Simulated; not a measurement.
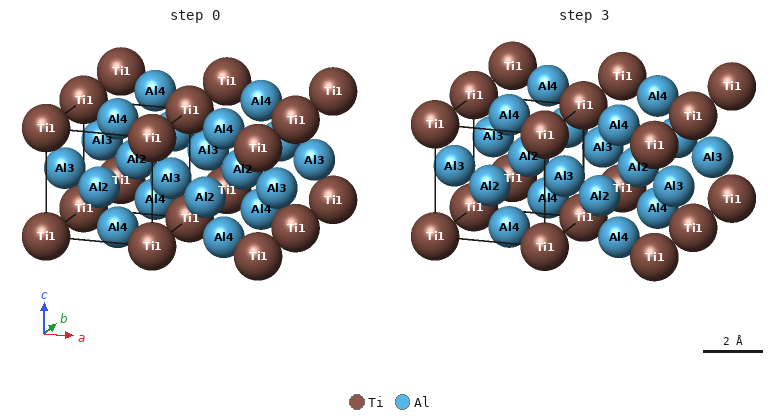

The structure of a crystal of TiAl₃ (a generated structure, set up in Pm-3m) (coarse preliminary run) before (left) and after (right) a relaxation, at one scale.

Style: spheres-only. Shown: the cell of the calculation, repeated 2 × 2 × 1 with one cell outlined, slightly off an axis.

Method: DFT PBE, scalar-relativistic, plane waves, PAW.

The input:
```yaml
crystal:
  lattice:
    - [3.84809273, 0.0, 0.0]
    - [0.0, 3.84809273, 0.0]
    - [0.0, 0.0, 3.84809273]
  atoms:
    - { symbol: Ti, position: [0.0, 0.0, 0.0] }
    - { symbol: Al, position: [0.5, 0.0, 0.5] }
    - { symbol: Al, position: [0.0, 0.5, 0.5] }
    - { symbol: Al, position: [0.5, 0.5, 0.0] }
basis:
  ecutwfc: 420
kpoints:
  mp_grid: { grid: [4, 4, 4] }
hamiltonian:
  xc: pbe
scf:
  occupations: { method: gaussian, width: 0.1 }
  lower_state_search: "off"
output:
  forces: true
  stress: true
  eigenvalues: true
relax:
  adjacent_minimum: "off"
  f_tol: 0.04
  max_steps: 70
  cell: { stress_tol: 0.4 }
```

Command:
```bash
dft run input.yaml --threads 1 --pin off --max-ram 2560MiB --backend cpu --events-out ev --progress --plain --runs-dir out
```

Question: Summarise the run.

Answer: No atom moves by more than 0.005 Å relative to the cell. The drawn cell changes as follows: a = b = c 3.848 → 3.981 Å (+3.4 %); the volume changes by +10.7 %. Among the contacts that change: Al2–Al3 2.721 → 2.815 Å, Ti1–Al2 2.721 → 2.815 Å. The space group stays Pm-3m (No. 221). After 2 accepted moves (3 points after the start) the energy has fallen by 57.7 meV per atom. All forces vanish by symmetry, so only the cell relaxes. Pressure: 13.17 GPa at the start and 0.04 GPa at the end. At 1 point the geometry stayed and the basis and grid were re-selected for the new cell (energy shift of 1.0 meV per atom at most each time).

Limits of the set-up: the k-point mesh may be coarse for a cell with partly filled bands.

The PBE cell relaxation behind this (4 atoms in its input) took 1.8 s (wall time) on one thread of AMD EPYC 9R45 (Zen 5), with a peak memory of 0.33 GiB. The host was shared with other jobs. The program was a development build.
